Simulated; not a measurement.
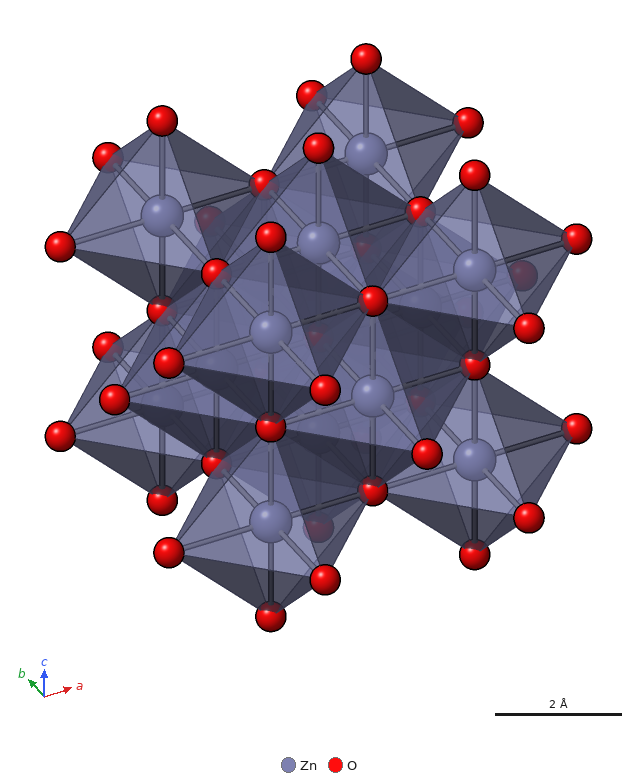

Figure 1. The input geometry (polyhedral view of the cell 4 times as large as that of the calculation, set on its symmetry axes, seen at an oblique angle; polyhedra are completed across the faces of the cell).

# Geometry relaxation, with input and output: ZnO (part 1 of 2)

ZnO (Fm-3m, 2 atoms in the cell), computed with DFT, PBE, plane waves, PAW, no spin polarisation.

The structure was built on a prototype by a generator.

Input file
```yaml
crystal:
  lattice:
    - [0.0, 1.839223, 1.839223]
    - [1.839223, 0.0, 1.839223]
    - [1.839223, 1.839223, 0.0]
  atoms:
    - { symbol: Zn, position: [0.0, 0.0, 0.0] }
    - { symbol: O, position: [0.5, 0.5, 0.5] }
kpoints:
  mp_grid: { grid: [10, 10, 10] }
hamiltonian:
  xc: pbe
scf:
  occupations: { method: fermi_dirac, width: 0.02 }
relax:
  f_tol: 0.005
  cell: {}
```

Hardware: 2 threads of an Arm (aarch64) CPU, shared host.

Run as:
```bash
dft run input.yaml --threads 2 --pin off --max-ram 2211MiB --backend cpu --events-out ev --progress --plain --runs-dir out
```

The program's output
```
Engine: dft, aarch64-unknown-linux-gnu
Pseudopotentials: kind: paw
Pseudopotential: Zn, paw, valence charge 12, recommended cutoff 420 eV (normal), Zn.paw
Pseudopotential: O, paw, valence charge 6, recommended cutoff 420 eV (normal), O.paw
Functional definition: PBE
  parameter kappa = 0.804
  parameter beta = 0.06672455060314922
  exchange = pbe_x(kappa = kappa, mu = beta*pi^2/3)
  correlation = pbe_c(beta = beta)
Crystal: 2 atoms, lattice volume = 12.443 Å³
Basis set: ecut = 420 eV, 259 PW (Γ), exchange–correlation on 36×36×36 points (8 copies of the dense FFT grid, shifted against one another)
Bands: 13, of which v1, the nominal top of the filled ones, is band 9 counted from 1 (8 counted from 0)
Symmetry: 48 space group operations
Space group: Fm-3m (ITA 225), of the structure as read, at distance tolerance 2.3e-5 Å
k-points: 47 of 1000
Non-local potential: Zn, projectors of the file, l = 0: 2, l = 1: 2, l = 2: 3, l = 3: 1
Non-local potential: O, projectors of the file, l = 0: 2, l = 1: 2, l = 2: 1
PAW form: soft (Blöchl's): semilocal exchange-correlation on the pseudo side does not see the compensation charge
PAW one-centre angular grid: Zn, 590 points (default); XC on 64 Gauss nodes
PAW one-centre angular grid: O, 110 points (default); XC on 64 Gauss nodes
Initial density: superposition of atomic densities (neutral atoms: chi_scale 0, normalization atom), corrected by the library's trained network
Initial wavefunctions: pseudopotential atomic-orbital guess
Functional: x = pbe(κ = 0.804, μ = 0.2195149727645171), c = pbe(β = 0.06672455060314922)
SCF iter   1: F=—  HF=-3882.730789 eV  |F-HF|=—  |Δ(HF+E_count)|=         —  Δρ=7.19e-3  dr2=2.57e-3  ethr=1.77e-3  ⟨swp⟩=5.9  Hψ=3691  notcnv=0
preconditioner: auto → none  [insulator: Δε(μ)=3.781 eV  Ē_g=20.992 eV  σ=0.020 eV  W_gap=1.00  n_scr=0 (ndim 8)  ℏωp=44.7 eV  f_vac=0.000  D(μ)=0.00/eV (n_scr^D=0)  ε∞_Penn≈5.5]
SCF iter   2: F=—  HF=-3882.731006 eV  |F-HF|=—  |Δ(HF+E_count)|=   2.17e-4  Δρ=3.01e-3  dr2=3.08e-4  ethr=1.43e-5  ⟨swp⟩=2.6  Hψ=1578  notcnv=0
SCF iter   3: F=—  HF=-3882.731093 eV  |F-HF|=—  |Δ(HF+E_count)|=   8.70e-5  Δρ=1.31e-3  dr2=8.60e-5  ethr=1.71e-6  ⟨swp⟩=2.0  Hψ=1052  notcnv=0
SCF iter   4: F=—  HF=-3882.731144 eV  |F-HF|=—  |Δ(HF+E_count)|=   5.16e-5  Δρ=1.90e-4  dr2=2.96e-6  ethr=4.78e-7  ⟨swp⟩=2.7  Hψ=1111  notcnv=0
SCF iter   5: F=—  HF=-3882.731143 eV  |F-HF|=—  |Δ(HF+E_count)|=   9.14e-7  Δρ=3.58e-5  dr2=5.88e-8  ethr=1.65e-8  ⟨swp⟩=2.2  Hψ=910  notcnv=0
SCF iter   6: F=-3882.731143 eV  HF=-3882.731143 eV  |F-HF|=2.18e-9  |Δ(HF+E_count)|=   3.49e-8  Δρ=1.20e-5  dr2=6.15e-9  ethr=3.27e-10  ⟨swp⟩=4.6  Hψ=2239  notcnv=0
SCF 1 converged in 6 iterations: F = -3882.731143 eV  dr2 = 6.15e-9
  greatest PAW one-centre occupation: 0.997 electrons in one spin orbital (limit 2), on the Zn atom at site 0 (counted from 0), in its partial waves of l = 2
relax step   1: F+E_penalty+E_count = -3882.73114339 eV  Δ(F+E_penalty+E_count) = +0.000e0 eV  max|allowed force component| = 9.762e-30 eV/Å  Δτ_max = 0.0000 Å  P = +243.275 GPa  Ω = 12.443 Å³  (6 SCF iters, dr2 threshold 1.00e-7 eV, accepted)
Crystal: 2 atoms, lattice volume = 14.353 Å³
Basis set: ecut = 420 eV, 283 PW (Γ), exchange–correlation on 36×36×36 points (8 copies of the dense FFT grid, shifted against one another)
Initial density: handed on by an earlier stage of this run
Initial wavefunctions: those handed on with the density
iter 1 solved again at ethr=8.69e-4 eV; its pass at ethr=3.10e-3 eV (dr2=1.56e-1 eV) is discarded
SCF iter   1: F=—  HF=-3884.877520 eV  |F-HF|=—  |Δ(HF+E_count)|=         —  Δρ=4.04e-2  dr2=1.55e-1  ethr=8.69e-4  ⟨swp⟩=1.0  Hψ=5083  notcnv=0
preconditioner: auto → none  [insulator: Δε(μ)=2.473 eV  Ē_g=19.032 eV  σ=0.020 eV  W_gap=1.00  n_scr=8 (ndim 8)  ℏωp=41.6 eV  f_vac=0.000  D(μ)=0.00/eV (n_scr^D=0)  ε∞_Penn≈5.8]
SCF iter   2: F=—  HF=-3884.827261 eV  |F-HF|=—  |Δ(HF+E_count)|=   5.03e-2  Δρ=1.07e-2  dr2=8.88e-3  ethr=8.59e-4  ⟨swp⟩=2.3  Hψ=1225  notcnv=0
SCF iter   3: F=—  HF=-3884.824638 eV  |F-HF|=—  |Δ(HF+E_count)|=   2.62e-3  Δρ=2.15e-3  dr2=3.41e-4  ethr=4.93e-5  ⟨swp⟩=2.3  Hψ=1325  notcnv=0
SCF iter   4: F=—  HF=-3884.825013 eV  |F-HF|=—  |Δ(HF+E_count)|=   3.75e-4  Δρ=1.87e-3  dr2=3.09e-4  ethr=1.89e-6  ⟨swp⟩=2.0  Hψ=1244  notcnv=0
SCF iter   5: F=—  HF=-3884.824898 eV  |F-HF|=—  |Δ(HF+E_count)|=   1.15e-4  Δρ=1.13e-4  dr2=6.18e-7  ethr=1.72e-6  ⟨swp⟩=2.0  Hψ=1047  notcnv=0
SCF iter   6: F=—  HF=-3884.824899 eV  |F-HF|=—  |Δ(HF+E_count)|=   1.23e-6  Δρ=2.89e-5  dr2=4.60e-8  ethr=1.11e-9  ⟨swp⟩=5.0  Hψ=2435  notcnv=0
SCF iter   7: F=-3884.824899 eV  HF=-3884.824899 eV  |F-HF|=8.14e-10  |Δ(HF+E_count)|=   3.52e-8  Δρ=3.82e-6  dr2=7.46e-10  ethr=2.55e-10  ⟨swp⟩=2.1  Hψ=2219  notcnv=0
SCF 2 converged in 7 iterations: F = -3884.824899 eV  dr2 = 7.46e-10
  greatest PAW one-centre occupation: 0.996 electrons in one spin orbital (limit 2), on the Zn atom at site 0 (counted from 0), in its partial waves of l = 2
relax step   2: F+E_penalty+E_count = -3884.82489913 eV  Δ(F+E_penalty+E_count) = -2.094e0 eV  max|allowed force component| = 3.953e-30 eV/Å  Δτ_max = 0.0000 Å  P = +122.463 GPa  Ω = 14.353 Å³  energy of the carried Pulay correction = -1.494e-2 eV  (7 SCF iters, dr2 threshold 2.00e-7 eV, accepted)
Crystal: 2 atoms, lattice volume = 16.449 Å³
Basis set: ecut = 420 eV, 331 PW (Γ), exchange–correlation on 36×36×36 points (8 copies of the dense FFT grid, shifted against one another)
iter 1 solved again at ethr=5.57e-4 eV; its pass at ethr=3.10e-3 eV (dr2=1.00e-1 eV) is discarded
SCF iter   1: F=—  HF=-3885.913346 eV  |F-HF|=—  |Δ(HF+E_count)|=         —  Δρ=3.00e-2  dr2=9.86e-2  ethr=5.57e-4  ⟨swp⟩=1.0  Hψ=5075  notcnv=0
preconditioner: auto → none  [insulator: Δε(μ)=1.610 eV  Ē_g=17.509 eV  σ=0.020 eV  W_gap=1.00  n_scr=8 (ndim 8)  ℏωp=38.8 eV  f_vac=0.000  D(μ)=0.00/eV (n_scr^D=0)  ε∞_Penn≈5.9]
SCF iter   2: F=—  HF=-3885.883300 eV  |F-HF|=—  |Δ(HF+E_count)|=   3.00e-2  Δρ=9.74e-3  dr2=1.23e-2  ethr=5.48e-4  ⟨swp⟩=2.1  Hψ=1138  notcnv=0
SCF iter   3: F=—  HF=-3885.881175 eV  |F-HF|=—  |Δ(HF+E_count)|=   2.13e-3  Δρ=3.64e-3  dr2=1.33e-3  ethr=6.85e-5  ⟨swp⟩=2.9  Hψ=1410  notcnv=0
SCF iter   4: F=—  HF=-3885.880733 eV  |F-HF|=—  |Δ(HF+E_count)|=   4.42e-4  Δρ=1.06e-3  dr2=7.28e-5  ethr=7.41e-6  ⟨swp⟩=2.0  Hψ=1340  notcnv=0
SCF iter   5: F=—  HF=-3885.880800 eV  |F-HF|=—  |Δ(HF+E_count)|=   6.69e-5  Δρ=9.36e-5  dr2=6.25e-7  ethr=4.04e-7  ⟨swp⟩=2.2  Hψ=865  notcnv=0
SCF iter   6: F=-3885.880800 eV  HF=-3885.880800 eV  |F-HF|=4.42e-9  |Δ(HF+E_count)|=   1.43e-8  Δρ=1.03e-5  dr2=4.32e-9  ethr=1.11e-9  ⟨swp⟩=4.8  Hψ=2211  notcnv=0
SCF 3 converged in 6 iterations: F = -3885.880800 eV  dr2 = 4.32e-9
  greatest PAW one-centre occupation: 0.994 electrons in one spin orbital (limit 2), on the Zn atom at site 0 (counted from 0), in its partial waves of l = 2
relax step   3: F+E_penalty+E_count = -3885.88079979 eV  Δ(F+E_penalty+E_count) = -1.056e0 eV  max|allowed force component| = 6.270e-30 eV/Å  Δτ_max = 0.0000 Å  P = +47.883 GPa  Ω = 16.449 Å³  energy of the carried Pulay correction = -2.909e-2 eV  (6 SCF iters, dr2 threshold 2.00e-7 eV, accepted)
Crystal: 2 atoms, lattice volume = 18.801 Å³
Basis set: ecut = 420 eV, 339 PW (Γ), exchange–correlation on 36×36×36 points (8 copies of the dense FFT grid, shifted against one another)
iter 1 solved again at ethr=4.09e-4 eV; its pass at ethr=3.10e-3 eV (dr2=7.37e-2 eV) is discarded
SCF iter   1: F=—  HF=-3886.196082 eV  |F-HF|=—  |Δ(HF+E_count)|=         —  Δρ=2.44e-2  dr2=7.27e-2  ethr=4.09e-4  ⟨swp⟩=1.0  Hψ=4951  notcnv=0
preconditioner: auto → none  [insulator: Δε(μ)=0.904 eV  Ē_g=16.200 eV  σ=0.020 eV  W_gap=1.00  n_scr=8 (ndim 8)  ℏωp=36.3 eV  f_vac=0.000  D(μ)=0.00/eV (n_scr^D=0)  ε∞_Penn≈6.0]
SCF iter   2: F=—  HF=-3886.174103 eV  |F-HF|=—  |Δ(HF+E_count)|=   2.20e-2  Δρ=1.06e-2  dr2=1.38e-2  ethr=4.04e-4  ⟨swp⟩=2.0  Hψ=1172  notcnv=0
SCF iter   3: F=—  HF=-3886.170816 eV  |F-HF|=—  |Δ(HF+E_count)|=   3.29e-3  Δρ=3.30e-3  dr2=1.68e-3  ethr=7.69e-5  ⟨swp⟩=2.2  Hψ=1470  notcnv=0
SCF iter   4: F=—  HF=-3886.170677 eV  |F-HF|=—  |Δ(HF+E_count)|=   1.39e-4  Δρ=8.06e-4  dr2=7.97e-5  ethr=9.33e-6  ⟨swp⟩=2.0  Hψ=1179  notcnv=0
SCF iter   5: F=—  HF=-3886.170693 eV  |F-HF|=—  |Δ(HF+E_count)|=   1.60e-5  Δρ=1.13e-4  dr2=1.85e-6  ethr=4.43e-7  ⟨swp⟩=2.1  Hψ=1037  notcnv=0
SCF iter   6: F=-3886.170693 eV  HF=-3886.170693 eV  |F-HF|=3.53e-9  |Δ(HF+E_count)|=   4.66e-7  Δρ=9.02e-6  dr2=3.55e-9  ethr=1.11e-9  ⟨swp⟩=4.9  Hψ=2363  notcnv=0
SCF 4 converged in 6 iterations: F = -3886.170693 eV  dr2 = 3.55e-9
  greatest PAW one-centre occupation: 0.992 electrons in one spin orbital (limit 2), on the Zn atom at site 0 (counted from 0), in its partial waves of l = 2
relax step   4: F+E_penalty+E_count = -3886.17069296 eV  Δ(F+E_penalty+E_count) = -2.899e-1 eV  max|allowed force component| = 2.051e-29 eV/Å  Δτ_max = 0.0000 Å  P = -2.826 GPa  Ω = 18.801 Å³  energy of the carried Pulay correction = -4.275e-2 eV  (6 SCF iters, dr2 threshold 2.00e-7 eV, accepted)
Crystal: 2 atoms, lattice volume = 18.630 Å³
iter 1 solved again at ethr=1.16e-6 eV; its pass at ethr=3.10e-3 eV (dr2=2.08e-4 eV) is discarded
SCF iter   1: F=—  HF=-3886.173152 eV  |F-HF|=—  |Δ(HF+E_count)|=         —  Δρ=1.56e-3  dr2=2.79e-4  ethr=1.16e-6  ⟨swp⟩=2.0  Hψ=4356  notcnv=0
preconditioner: auto → none  [insulator: Δε(μ)=1.142 eV  Ē_g=16.480 eV  σ=0.020 eV  W_gap=1.00  n_scr=8 (ndim 8)  ℏωp=36.5 eV  f_vac=0.000  D(μ)=0.00/eV (n_scr^D=0)  ε∞_Penn≈5.9]
SCF iter   2: F=—  HF=-3886.173057 eV  |F-HF|=—  |Δ(HF+E_count)|=   9.50e-5  Δρ=7.72e-4  dr2=6.22e-5  ethr=1.16e-6  ⟨swp⟩=2.0  Hψ=1016  notcnv=0
SCF iter   3: F=—  HF=-3886.173027 eV  |F-HF|=—  |Δ(HF+E_count)|=   3.00e-5  Δρ=2.41e-4  dr2=7.33e-6  ethr=3.45e-7  ⟨swp⟩=2.0  Hψ=951  notcnv=0
SCF iter   4: F=—  HF=-3886.173027 eV  |F-HF|=—  |Δ(HF+E_count)|=   3.26e-7  Δρ=6.94e-5  dr2=6.29e-7  ethr=4.07e-8  ⟨swp⟩=2.4  Hψ=1028  notcnv=0
iter 5 did not close the SCF: its close was put off for the readings that it lacked (scf_convergence_deferred on its scf_iter line)
SCF iter   5: F=-3886.173027 eV  HF=-3886.173027 eV  |F-HF|=9.04e-9  |Δ(HF+E_count)|=   1.64e-7  Δρ=1.08e-5  dr2=1.77e-8  ethr=3.49e-9  ⟨swp⟩=2.3  Hψ=994  notcnv=0
SCF iter   6: F=-3886.173027 eV  HF=-3886.173027 eV  |F-HF|=6.82e-12  |Δ(HF+E_count)|=  4.77e-11  Δρ=7.97e-7  dr2=7.03e-11  ethr=9.82e-11  ⟨swp⟩=2.0  Hψ=2189  notcnv=0
SCF 5 converged in 6 iterations: F = -3886.173027 eV  dr2 = 7.03e-11
  greatest PAW one-centre occupation: 0.993 electrons in one spin orbital (limit 2), on the Zn atom at site 0 (counted from 0), in its partial waves of l = 2
relax step   5: F+E_penalty+E_count = -3886.17302744 eV  Δ(F+E_penalty+E_count) = -2.334e-3 eV  max|allowed force component| = 5.522e-30 eV/Å  Δτ_max = 0.0000 Å  P = +0.212 GPa  Ω = 18.630 Å³  energy of the carried Pulay correction = -4.182e-2 eV  (6 SCF iters, dr2 threshold 2.00e-7 eV, accepted)
Crystal: 2 atoms, lattice volume = 18.642 Å³
iter 1 solved again at ethr=5.58e-9 eV; its pass at ethr=3.10e-3 eV (dr2=1.00e-6 eV) is discarded
SCF iter   1: F=—  HF=-3886.172984 eV  |F-HF|=—  |Δ(HF+E_count)|=         —  Δρ=1.07e-4  dr2=1.33e-6  ethr=5.58e-9  ⟨swp⟩=2.0  Hψ=4226  notcnv=0
preconditioner: auto → none  [insulator: Δε(μ)=1.126 eV  Ē_g=16.459 eV  σ=0.020 eV  W_gap=1.00  n_scr=8 (ndim 8)  ℏωp=36.5 eV  f_vac=0.000  D(μ)=0.00/eV (n_scr^D=0)  ε∞_Penn≈5.9]
SCF iter   2: F=—  HF=-3886.172971 eV  |F-HF|=—  |Δ(HF+E_count)|=   1.31e-5  Δρ=5.40e-5  dr2=3.07e-7  ethr=5.58e-9  ⟨swp⟩=2.0  Hψ=997  notcnv=0
iter 3 did not close the SCF: its close was put off for the readings that it lacked (scf_convergence_deferred on its scf_iter line)
SCF iter   3: F=-3886.172971 eV  HF=-3886.172971 eV  |F-HF|=1.99e-8  |Δ(HF+E_count)|=   8.17e-8  Δρ=1.71e-5  dr2=3.74e-8  ethr=1.70e-9  ⟨swp⟩=2.0  Hψ=953  notcnv=0
iter 4 did not close the SCF: its close was put off for the readings that it lacked (scf_convergence_deferred on its scf_iter line)
SCF iter   4: F=-3886.172971 eV  HF=-3886.172971 eV  |F-HF|=4.86e-10  |Δ(HF+E_count)|=  4.85e-10  Δρ=4.56e-6  dr2=2.78e-9  ethr=2.08e-10  ⟨swp⟩=2.3  Hψ=1027  notcnv=0
iter 5 did not close the SCF: its close was put off for the readings that it lacked (scf_convergence_deferred on its scf_iter line)
SCF iter   5: F=-3886.172971 eV  HF=-3886.172971 eV  |F-HF|=5.09e-11  |Δ(HF+E_count)|=  7.35e-10  Δρ=7.53e-7  dr2=8.43e-11  ethr=1.55e-11  ⟨swp⟩=2.4  Hψ=1010  notcnv=0
SCF iter   6: F=-3886.172971 eV  HF=-3886.172971 eV  |F-HF|=4.55e-13  |Δ(HF+E_count)|=  7.73e-12  Δρ=5.41e-8  dr2=3.32e-13  ethr=1.00e-12  ⟨swp⟩=1.1  Hψ=1623  notcnv=0
SCF 6 converged in 6 iterations: F = -3886.172971 eV  dr2 = 3.32e-13
relax step   6: F+E_penalty+E_count = -3886.17297071 eV  Δ(F+E_penalty+E_count) = +5.674e-5 eV  max|allowed force component| = 4.372e-30 eV/Å  Δτ_max = 0.0000 Å  P = -0.001 GPa  Ω = 18.642 Å³  energy of the carried Pulay correction = -4.188e-2 eV  (6 SCF iters, dr2 threshold 1.12e-7 eV, accepted)
Basis set: ecut = 420 eV, 339 PW (Γ), exchange–correlation on 40×40×40 points (8 copies of the dense FFT grid, shifted against one another)
Initial wavefunctions: pseudopotential atomic-orbital guess (no wavefunctions were taken with the density)
iter 1 solved again at ethr=3.74e-5 eV; its pass at ethr=3.10e-3 eV (dr2=6.73e-3 eV) is discarded
SCF iter   1: F=—  HF=-3886.438165 eV  |F-HF|=—  |Δ(HF+E_count)|=         —  Δρ=1.37e-2  dr2=6.53e-3  ethr=3.74e-5  ⟨swp⟩=2.0  Hψ=4420  notcnv=0
preconditioner: auto → none  [insulator: Δε(μ)=1.184 eV  Ē_g=16.457 eV  σ=0.020 eV  W_gap=1.00  n_scr=8 (ndim 8)  ℏωp=36.5 eV  f_vac=0.000  D(μ)=0.00/eV (n_scr^D=0)  ε∞_Penn≈5.9]
SCF iter   2: F=—  HF=-3886.454022 eV  |F-HF|=—  |Δ(HF+E_count)|=   1.59e-2  Δρ=6.09e-3  dr2=1.13e-3  ethr=3.63e-5  ⟨swp⟩=2.2  Hψ=1202  notcnv=0
SCF iter   3: F=—  HF=-3886.459339 eV  |F-HF|=—  |Δ(HF+E_count)|=   5.32e-3  Δρ=2.17e-3  dr2=2.47e-4  ethr=6.26e-6  ⟨swp⟩=2.0  Hψ=1189  notcnv=0
SCF iter   4: F=—  HF=-3886.459711 eV  |F-HF|=—  |Δ(HF+E_count)|=   3.72e-4  Δρ=7.78e-4  dr2=2.47e-5  ethr=1.37e-6  ⟨swp⟩=2.0  Hψ=1101  notcnv=0
SCF iter   5: F=—  HF=-3886.459833 eV  |F-HF|=—  |Δ(HF+E_count)|=   1.22e-4  Δρ=6.97e-5  dr2=1.79e-7  ethr=1.37e-7  ⟨swp⟩=2.6  Hψ=1049  notcnv=0
SCF iter   6: F=—  HF=-3886.459834 eV  |F-HF|=—  |Δ(HF+E_count)|=   9.11e-7  Δρ=3.99e-6  dr2=2.30e-9  ethr=9.92e-10  ⟨swp⟩=2.0  Hψ=1034  notcnv=0
SCF iter   7: F=—  HF=-3886.459834 eV  |F-HF|=—  |Δ(HF+E_count)|=  3.09e-11  Δρ=6.88e-7  dr2=8.64e-11  ethr=1.28e-11  ⟨swp⟩=2.2  Hψ=994  notcnv=0
SCF iter   8: F=-3886.459834 eV  HF=-3886.459834 eV  |F-HF|=9.09e-13  |Δ(HF+E_count)|=  1.18e-11  Δρ=2.29e-8  dr2=4.49e-14  ethr=1.00e-12  ⟨swp⟩=5.2  Hψ=2521  notcnv=0
SCF 7 converged in 8 iterations: F = -3886.459834 eV  dr2 = 4.49e-14
relax step   7: F+E_penalty+E_count = -3886.45983375 eV  Δ(F+E_penalty+E_count) = -2.869e-1 eV  max|allowed force component| = 4.815e-30 eV/Å  Δτ_max = 0.0000 Å  P = +17.037 GPa  Ω = 18.642 Å³  stress off target by 1.70e1 GPa  SCF on the basis re-selected at this cell (its energy is not comparable with the rows above)  (8 SCF iters)
basis re-selected at this cell: Δ(F+E_penalty+E_count) = -2.869e-1 eV, ΔP = +17.037 GPa vs the last step (what re-selecting the basis moved, of the pressure what is left beyond the Pulay correction that the steps carried, after the strain that the cell walked since its last selection, with what the two solves' SCF thresholds leave and, on support functions, any second-order correction that the steps lacked; it is no measure of the basis error at this ecutwfc). The dense FFT grid was sized anew with the basis: this SCF ran on 20×20×20 points, the steps before it on 18×18×18, so part of this shift can come from that change (see relax.cell in the input reference). This SCF's stress stands 1.70e1 GPa from its target on what of the cell is left free (relax.cell.stress_tol is 5.00e-2 GPa) and its largest allowed force component is 4.82e-30 eV/Å (relax.f_tol is 5.00e-3 eV/Å): not within both, so this SCF does not close the relaxation
Crystal: 2 atoms, lattice volume = 19.636 Å³
Basis set: ecut = 420 eV, 387 PW (Γ), exchange–correlation on 40×40×40 points (8 copies of the dense FFT grid, shifted against one another)
iter 1 solved again at ethr=4.02e-5 eV; its pass at ethr=3.10e-3 eV (dr2=7.24e-3 eV) is discarded
```

Timing: the PBE relaxation behind this (2 atoms in its input) took 6.5 s of wall time on 2 threads (processor not recorded). The program was a development build.
